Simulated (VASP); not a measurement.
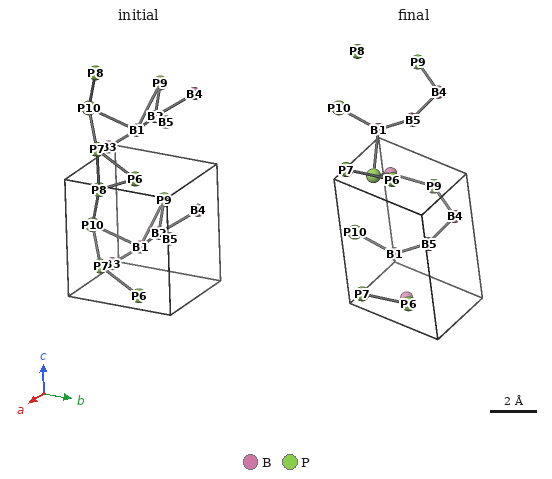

The structure of an amorphous cell of composition BP before (left) and after (right) a relaxation, at one scale.

A ball-and-stick model of the cell of the calculation, reduced to other axes, repeated 1 × 1 × 2 with one cell outlined, seen from a free direction. Lengths and directions refer to the drawn axes.

The run lets cell and atoms move.

These are results of Kohn-Sham DFT of a periodic cell, PBE, VASP PAW PBE potentials, recommended in VASP, not measurements.

The input:
```
PREC = Accurate
ENCUT = 600
EDIFF = 1E-6
ISMEAR = 0
SIGMA = 0.1
LREAL = False
LASPH = True
NELM = 100
ALGO = Normal
ISIF = 3
LWAVE = False
LCHARG = False
GGA = PE
IBRION = 2
NSW = 90
EDIFFG = -0.04
ISYM = 0
```

Launched with:
```bash
cat potpaw_PBE.64/B/POTCAR potpaw_PBE.64/P/POTCAR > POTCAR
mpirun -np 1 vasp_std > vasp.out
```

Q: Summarise the run.

A: The relaxation stopped without meeting its thresholds, so the last structure isn't shown to be converged. Over 89 geometry steps the energy falls by 948 meV per atom. Largest force component: 2.1 eV/Å at the start, 0.041 eV/Å at the end. The pressure goes from −9.88 to 0.00 GPa. The atom that moves furthest relative to the cell is B3 (1.66 Å along [0 2 −3]). Largest moves by element: B 1.66 Å, P 1.26 Å. The drawn cell changes as follows: a 5.079 → 5.247 Å (+3.3 %), b 5.162 → 4.768 Å (−7.6 %), c 5.627 → 5.805 Å (+3.2 %), α 89.9° → 106.5°, β 86.2° → 92.3°, γ 87.1° → 77.7°; the volume changes by −7.5 %. Among the contacts that change: P7–P8 4.768 → 2.915 Å, B5–P7 2.510 → 4.053 Å, B3–P9 3.492 → 2.000 Å, P7–P10 2.390 → 3.797 Å. New near contacts form: B1–P8 (3.16 → 2.06 Å), B3–B4 (2.48 → 1.70 Å), B3–P8 (2.81 → 2.01 Å), B4–P9 (2.36 → 1.93 Å). Bond angles that change, for instance: B4–B2–P10 57.7° → 99.6°, P8–P6–P9 60.6° → 102.5°, B4–B5–P10 165.1° → 127.1°.

Limits of the set-up: the periodic images lie only 5.1 Å apart, so the values are limited by the cell's size.

Timing: the PBE cell relaxation behind this (10 atoms in its input) lasted 32 min of wall time on one MPI rank of AMD EPYC 9R45 (Zen 5). The host was shared with other jobs.
